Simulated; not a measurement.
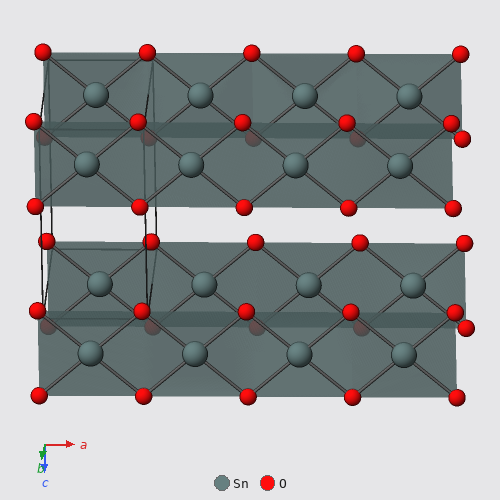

Polyhedra are drawn about Sn (bonds: O–Sn below 2.3 Å); other atoms are plain spheres.

System SnO2 (space group Pmmm, No. 47); source of the atomic positions: the geometry relaxed with DFT PBE+D3(BJ), scalar-relativistic, plane waves, PAW; the starting structure was generated, so it need not be a known form of this composition.

Question: What figure surrounds each Sn atom, and what does it share with the other drawn polyhedra?

Answer: Sn: SnO4 square, sharing edges with two neighbours.

Question: What is the connectivity of the polyhedra: isolated, groups, chains, layers or framework?

Answer: They form chains of edge-sharing squares along [100].

Question: How far apart are the centres of linked polyhedra?

Answer: Centre to centre across a shared edge: 3.02 Å.

The PBE+D3(BJ) cell relaxation behind this (3 atoms in its input) took 17 s on one thread of Arm Neoverse V2, with a peak memory of 0.49 GiB. The host was shared with other jobs. The program was a development build.
